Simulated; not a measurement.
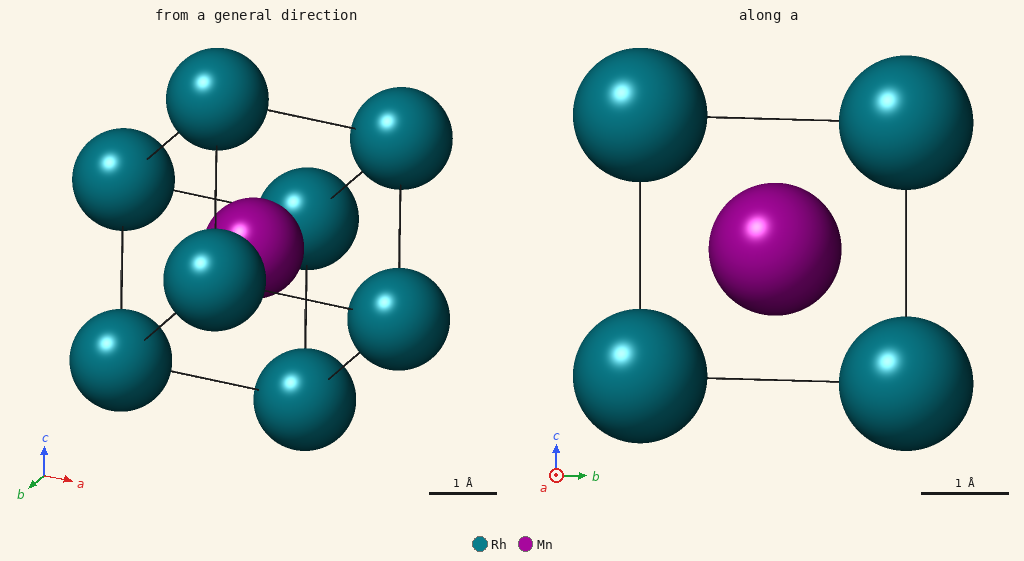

A spheres-only rendering, viewed from a general direction and along the a axis. Atoms at the boundary of the unit cell (the box) are drawn once for each face, edge or corner they touch.

The lattice constants are a = 3.099 Å, b = 3.072 Å, c = 3.013 Å, α = 91.66°, β = 89.60°, γ = 91.22°.

Determine the stoichiometry.

Answer. MnRh. The cell holds 1 Mn, 1 Rh, counting shared atoms by their share.

If the small displacements are ignored, what structure is it?

Answer. It is a distorted form of a primitive cubic structure, space group Pm-3m (No. 221) within 0.25 Å: caesium chloride (CsCl, B2) type.

This is a known structure type with the cell strained and the atoms shaken on purpose, not relaxed. An electronic-structure calculation with the program was run on it.

At this level of theory the cell isn't at rest (stretched, at -4 GPa and force components up to 0.7 eV/Å), so its distances can differ from those at equilibrium, the more so the softer the solid.

The run behind this (2 atoms in its input) took 31 s of wall time on one thread (processor not recorded). The program was a development build.
